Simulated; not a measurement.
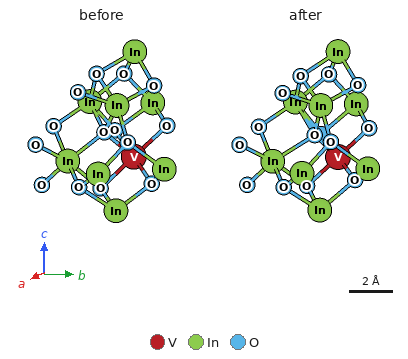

The structure of a defect cell of composition VIn₃₁O₄₈ (cell charge +1) before (left) and after (right) a relaxation, at one scale.

The picture is a ball-and-stick view of the atoms within 4.2 Å of the atom that moves most (axes of the cell of the calculation (origin shifted)), seen slightly off an axis.

Theory: DFT, PBEsol, PAW, plane waves. Set-up: plane-wave cutoff 420 eV; k-point mesh 1 × 1 × 1; mesh shifted by (0.25, 0.25, 0.25); collinear spin; atoms relaxed in a fixed cell; force threshold 0.03 eV/Å; at most 80 steps.

What changed between the two?

The atom that moves furthest is an O atom (0.34 Å along [−1 2 −1]). By element the largest moves are O 0.34 Å, In 0.09 Å, V 0.03 Å. The cell stays as it was. Some distances before and after: O–V 2.167 → 1.893 Å, O–V 2.225 → 2.017 Å, O–V 2.202 → 2.017 Å, O–V 2.182 → 2.018 Å. Bond angles that change, for instance: V–O–In 123.4° → 136.6°, In–O–In 125.8° → 115.5°, O–In–O 78.9° → 69.6°. Over 6 geometry steps the energy falls by 2.411 eV per cell of the calculation. Largest force component: 1.7 eV/Å at the start, 0.023 eV/Å at the end. Cost: 15 s on 1 × NVIDIA GB200 with 8 threads of Arm Neoverse-V2, peak memory 2.1 GiB.

Limits of the set-up: the cell is charged, on a uniform background, and energies carry no finite-size correction.
